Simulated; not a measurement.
## Run report: MgO, phonon calculation (part 2 of 2)

Continued. System: MgO (F-43m, 2 atoms in the cell). Method: DFT PBE, scalar-relativistic, plane waves, PAW, no spin polarisation; cutoff 420 eV, 8×8×8 k-mesh, fixed occupations. The structure was made by a generator, so it may or may not be a known phase.

Geometry of the input (Å; fractional positions):
```
0.0000  2.3062  2.3062
2.3062  0.0000  2.3062
2.3062  2.3062  0.0000
Mg 0.0000  0.0000  0.0000
O  0.2500  0.2500  0.2500
```

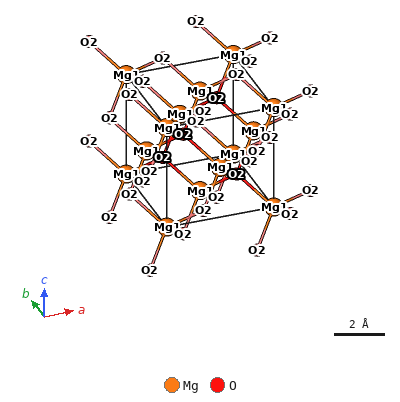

The structure (ball-and-stick view of the cell 4 times as large as that of the calculation, set on its symmetry axes, seen at an oblique angle; neighbours outside the cell are drawn fainter; atoms are numbered from 1 in the order of the input).

## The program's output, continued
```
--- Phonons (Γ-DFPT): 2 representative perturbations + reference, on 95 of 512 k-points (Σ response iterations 7) ---
  k mesh reduced under 4 symmetry operations, with k and −k counted as one. Each operation leaves every solved perturbation unchanged. A smaller set is not considered because the run solves the response to a homogeneous field
  ASR residual: 6.189e-4 → 0.000e0 eV/Å²; symmetrization residual: 3.175e-6 eV/Å²
  ASR residual per site (eV/Å²): 6.19e-4 2.33e-4
  Γ frequencies (cm⁻¹): 0.00 0.00 0.00 479.93 479.93 479.93
  ε∞ (high-frequency dielectric tensor):
        3.074080    -0.000000     0.000000
       -0.000000     3.074080     0.000000
        0.000000     0.000000     3.074080
  ε⁰ (static dielectric tensor: ions relaxed, cell fixed):
        6.104830    -0.000000     0.000000
       -0.000000     6.104830    -0.000000
        0.000000    -0.000000     6.104830
  ε⁰ − ε∞ (ionic part):
        3.030750    -0.000000     0.000000
       -0.000000     3.030750    -0.000000
        0.000000    -0.000000     3.030750
  softest optical mode at Γ: 479.93 cm⁻¹; the repairs (sum rule, projections) moved no ω² at Γ by more than (2.69 cm⁻¹)²
  Born effective charges Z* (e; rows j = field, columns β = displacement):
    site 0:
         1.83245   -0.00000   -0.00000
        -0.00000    1.83245    0.00000
         0.00000    0.00000    1.83245
    site 1:
        -1.83245    0.00000    0.00000
         0.00000   -1.83245   -0.00000
        -0.00000   -0.00000   -1.83245
  Z* charge neutrality: 7.751e-4 e pre-enforcement
  solved inside a basis spanned on kpoints, on 8×8×8 k-points, its susceptibility summed on 12×12×12: ε∞ is read to err by 6.7e-3, Z* by 1.1e-2 e (field_mesh: kpoints solves on kpoints); Z* is corrected for what the basis lacks
  optical modes at Γ without the LO–TO term, one row a degenerate level:
      ω (cm⁻¹)  modes    IR ((D/Å)²/amu)
        479.93      3            24.0885
  optical modes at Γ + LO–TO along q̂ = [1.0000, 0.0000, 0.0000]:
      ω (cm⁻¹)  modes    IR ((D/Å)²/amu)
        479.93      2            16.0590
        676.32      1             8.0295
  optical modes at Γ + LO–TO along q̂ = [0.0000, 1.0000, 0.0000]:
      ω (cm⁻¹)  modes    IR ((D/Å)²/amu)
        479.93      2            16.0590
        676.32      1             8.0295
  optical modes at Γ + LO–TO along q̂ = [0.0000, 0.0000, 1.0000]:
      ω (cm⁻¹)  modes    IR ((D/Å)²/amu)
        479.93      2            16.0590
        676.32      1             8.0295
--- Phonons (arbitrary-q DFPT): 8 irreducible q on the 4×4×4 mesh ---
  q = [0.0000, 0.0000, 0.0000] (star 1, of the zone-centre solve; hermiticity 7.77e-7, symmetrization 6.30e-14): -0.00 -0.00 0.00 479.93 479.93 479.93
  q = [0.0000, 0.0000, 0.2500] (star 8, 2 solved perturbations on 288 of 512 k-point pairs; hermiticity 2.84e-7, symmetrization 2.83e-13): 109.06 109.06 276.03 479.25 479.25 632.06
  q = [0.0000, 0.0000, -0.5000] (star 4, 2 solved perturbations on 150 of 512 k-point pairs; hermiticity 3.47e-7, symmetrization 8.07e-14): 154.27 154.27 460.05 478.13 478.13 528.52
  q = [0.0000, 0.2500, 0.2500] (star 6, 4 solved perturbations in 528 linear systems a pass and spin channel, the states on 164 of 512 k-point pairs; hermiticity 2.74e-7, symmetrization 1.23e-13): 178.40 178.40 256.94 484.53 484.53 631.52
  q = [0.0000, 0.2500, -0.5000] (star 24, 4 solved perturbations in 1600 linear systems a pass and spin channel, the states on 512 of 512 k-point pairs; hermiticity 3.07e-7, symmetrization 2.51e-14): 213.13 275.53 395.26 481.56 495.26 538.05
  q = [0.0000, 0.2500, -0.2500] (star 12, 4 solved perturbations in 904 linear systems a pass and spin channel, the states on 288 of 512 k-point pairs; hermiticity 3.09e-7, symmetrization 1.20e-13): 161.45 280.63 347.20 476.39 500.64 563.27
  q = [0.0000, -0.5000, -0.5000] (star 3, 4 solved perturbations in 308 linear systems a pass and spin channel, the states on 95 of 512 k-point pairs; hermiticity 1.38e-9, symmetrization 9.14e-14): 255.79 255.79 457.27 484.80 484.80 513.78
  q = [0.2500, -0.5000, -0.2500] (star 6, 4 solved perturbations in 502 linear systems a pass and spin channel, the states on 164 of 512 k-point pairs; hermiticity 2.34e-7, symmetrization 1.10e-13): 292.06 321.67 397.49 473.13 487.35 512.79
  sum rule: each row above includes the acoustic sum rule's correction from the zone centre's row sums; it moved no ω² by more than (2.63 cm⁻¹)²
  mesh force constants: q→R imaginary residual 1.24e-18; ASR residual 6.189e-4 → 0.000e0 eV/Å²; symmetrization residual 8.882e-15 eV/Å²
  interpolated dispersion: 51 rows × 6 modes
  density of states and harmonic sums: on the 24×24×24 q-mesh, interpolated from the force constants of a 4×4×4 supercell (with the dipole–dipole term)
  largest difference from the sums on the solved wave vectors: F 8.21e-3 eV, S 1.23e-5 and C_V 3.97e-6 eV/K
  zero-point energy: 0.143972 eV/cell   skipped modes (ω ≤ 0): 3   left out of the sums: 3.62e-5 of the cell's modes: C_V's classical limit lies that fraction below 3 k_B per atom; for a crystal, a wire or a layer, F and S can be off by more, and a phonons.interpolated_qmesh denser along its periods is the remedy for the sampling
```

## File optical_modes.tsv
```
# format = dft-optical-modes/1
# cell_volume_ang3 = 2.453283519985277e1
# eps_inf = 3.0740802698931917e0 -6.938893903907228e-18 2.8912057932946782e-18 -6.938893903907228e-18 3.0740802698931926e0 1.2721305490496585e-17 2.8912057932946782e-18 1.2721305490496585e-17 3.0740802698931917e0
# One row of degenerate optical modes each, rigid motions of the cell and of its bodies left out; wavenumber_inv_cm is that of the modes' mean omega^2, negative where that is. nan stands for what is not given.
# A row whose q is 0 0 0 is without the LO-TO term; the others hold that term of the approach to the zone centre along q, a Cartesian unit vector.
# oscillator_strength: the sum of Re conj(p) p^T over the row's modes, p that of Z* e/sqrt(mass) over the atoms, about the cell's centre of mass, e the mode's unit eigenvector; ir_intensity: its trace, 23.0708 in its unit to 1 in that of the other. The rows at q 0 0 0 hold the undamped dielectric function at nu cm^-1, of a cell of V A^3: eps_inf + (4.92064e7/V) sum oscillator_strength/(nu_row |nu_row| - nu^2). That is of the vibrations: a cell of net charge Q e and mass M amu holds -(4.92064e7/V) Q^2/(M nu^2) besides, of its free fall, and where the turns of a body are left out the sum lacks their strength.
# q_x	q_y	q_z	wavenumber_inv_cm	degeneracy	ir_intensity[(D/angstrom)^2/amu]	oscillator_strength_xx[e^2/amu]	oscillator_strength_xy[e^2/amu]	oscillator_strength_xz[e^2/amu]	oscillator_strength_yy[e^2/amu]	oscillator_strength_yz[e^2/amu]	oscillator_strength_zz[e^2/amu]
0e0	0e0	0e0	4.7992693805947266e2	3	2.408849559167931e1	3.480376516507241e-1	-6.041484716214054e-18	1.3171783219673968e-19	3.480376516507241e-1	-4.163336342344337e-17	3.480376516507241e-1
1e0	0e0	0e0	4.7992693805947266e2	2	1.6058997061119545e1	9.831193525725595e-36	-8.79459520825049e-19	-1.6273218670095702e-18	3.480376516507241e-1	0e0	3.480376516507241e-1
1e0	0e0	0e0	6.763232336645417e2	1	8.029498530559772e0	3.480376516507241e-1	-5.162025195389005e-18	1.7590396992063097e-18	7.656213053802638e-35	-2.6089726798021785e-35	8.890476788094909e-36
0e0	1e0	0e0	4.7992693805947266e2	2	1.6058997061119545e1	3.480376516507241e-1	-5.162025195389005e-18	1.3171783219673948e-19	7.656213053802638e-35	4.0223809374342195e-33	3.480376516507241e-1
0e0	1e0	0e0	6.763232336645417e2	1	8.029498530559772e0	2.222314295885511e-36	-8.794595208250494e-19	-2.775178375075854e-35	3.480376516507241e-1	1.0982501658145241e-17	3.4655831660480076e-34
0e0	0e0	1e0	4.7992693805947266e2	2	1.6058997061119545e1	3.480376516507241e-1	-6.041484716214054e-18	1.7590396992063097e-18	3.480376516507241e-1	4.173402187350578e-18	5.893473416879302e-35
0e0	0e0	1e0	6.763232336645416e2	1	8.029498530559772e0	7.608879229840086e-36	-3.1837349812344015e-35	-1.6273218670095702e-18	1.3321499953612277e-34	6.809099470796742e-18	3.480376516507241e-1
```

## File phthermo.tsv
```
# format = dft-phthermo/1
# interpolated_qmesh = 24 24 24
# force_constants_supercell = 4 4 4
# non_analytic_term = included (the dipole-dipole term of the run's Born effective charges and high-frequency dielectric tensor (where they are solved with the displacements' responses and are means over more operations than the force constants, of those that the k mesh gives, averaged as the force constants are; where they are of points inside a basis, what they differ from the k mesh's own by stays in what lies between the sampled wave vectors) is in the interpolated dynamical matrix, and no dipole-quadrupole or higher term is, so what lies between sampled wave vectors stays as converged as the mesh, the term itself as its tensors are in theirs, and near GAMMA the transverse optical and acoustic branches of a crystal with a site that is no centre of inversion can stay off; a row of a path at GAMMA holds the limit along its piece of the path (the whole path, where it does not jump; a piece that never leaves GAMMA stands at zero macroscopic field), a row of a mesh at GAMMA stands at zero macroscopic field with that point's weight, and on a cell with vacuum the term is the periodic stack's, or with phonons.isolated the sheet's or wire's own, and can move a branch further from a solve)
# zero_point_energy_ev = 1.4397241330e-1
# n_skipped_modes = 3
# share_of_modes_left_out = 3.6168981481e-5
# rigid_motions_known_by = declared
# t_k	f_vib_ev	s_ev_per_k	c_v_ev_per_k
0.0000	1.4397241330e-1	0.0000000000e0	0.0000000000e0
100.0000	1.4251106126e-1	5.0334032768e-5	1.0954222919e-4
200.0000	1.3108784294e-1	1.8339866759e-4	2.8500478422e-4
300.0000	1.0578656606e-1	3.2014021212e-4	3.8465434044e-4
400.0000	6.7694332623e-2	4.3842843088e-4	4.3463750925e-4
500.0000	1.8706953470e-2	5.3859639913e-4	4.6160339579e-4
600.0000	-3.9542717305e-2	6.2427506835e-4	4.7744717414e-4
700.0000	-1.0577317234e-1	6.9867947911e-4	4.8744377126e-4
800.0000	-1.7898427308e-1	7.6423239115e-4	4.9411974294e-4
900.0000	-2.5838451617e-1	8.2271612353e-4	4.9878502189e-4
1000.0000	-3.4333627346e-1	8.7545245969e-4	5.0216710119e-4
```

## Results in brief

| quantity | value |
| --- | --- |
| outcome | converged |
| space group (tolerance 0.01 Å) | F-43m (216) |
| electrons treated | 16 |
| free energy | −2493.9376 eV |
| Fermi energy | 4.399 eV |
| gap on the k-point mesh | 3.48 eV |
| ε∞ (xx, yy, zz) | 3.07, 3.07, 3.07 |
| Born charges (mean of the diagonal) | Mg1 (1.83 e); O2 (−1.83 e) |
| hardware | 1 thread of Arm Neoverse V2, 24 GiB of memory available, shared host |
| wall time | 1.9 min |
| peak memory | 0.64 GiB |
